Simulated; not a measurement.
System: Ni.

Input file:

```
crystal:
  lattice:
    - [2.3265230022, 0.0, 0.0]
    - [0.0, 2.3265230022, 0.0]
    - [0.0, 0.0, 2.3265230022]
  atoms:
    - { symbol: Ni, position: [0.0, 0.0, 0.0] }
hamiltonian:
  xc: pbe
  pseudopotentials:
    kind: paw
    paw:
      Ni: "pseudopotentials/Ni.paw"
basis:
  ecutwfc: 420
  fft_grid_basis: typed
kpoints:
  mp_grid: { grid: [15, 15, 15], shift: [0, 0, 0] }
magnetization:
  spin_polarized: false
scf:
  occupations: { method: fermi_dirac, width: 0.1 }
  lower_state_search: "off"
output:
  stress: true
  write_density: true
  write_potential: true
  elf: true
  volumetric_format: npy
```

Launched as:

```sh
dft run input.yaml --threads 1 --pin off --max-ram 3584MiB --backend cpu --events-out ev --progress --plain --runs-dir out
```

Below, planes, directions and counts refer to the conventional cell (a = 2.33 Å, b = 2.33 Å, c = 2.33 Å, α = 90.00°, β = 90.00°, γ = 90.00°).

Space group Pm-3m; set up as Ni, simple cubic; a generated structure, not necessarily the stable one; a base cell at its own volume; computed without spin polarisation.

Theory: DFT, PBE, plane waves (420 eV) with PAW, scalar-relativistic.

> What can the converged valence pseudo-density and electron localisation function tell about the bonding?

Ni–Ni (2.33 Å): ρ at the midpoint is about 0.38 e/Å³; the ELF is about 0.25 at the midpoint (no localised pair shows between them).

> Does the calculation give a band gap?

It is gapless in this calculation (a metal or semimetal).

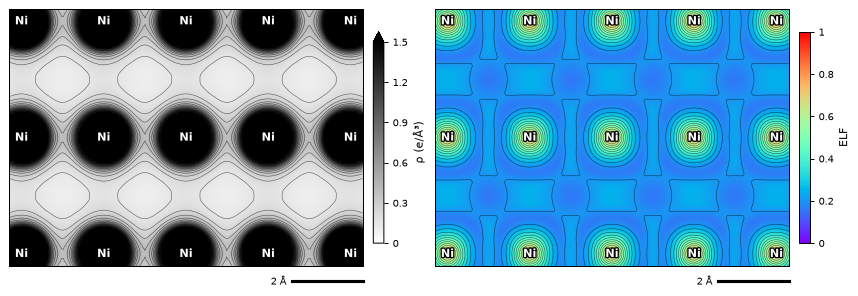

Computed valence pseudo-density and electron localisation function on the (110) plane of the conventional cell, in this order. 

The density is the valence pseudo-density of a PAW calculation; it isn't the true density close to the nuclei.

Cost: the PBE equation of state behind this took 2.8 s (wall time) on one thread of Intel Xeon Platinum 8259CL (Skylake/Cascade Lake). The host was shared with other jobs. The program was a development build.
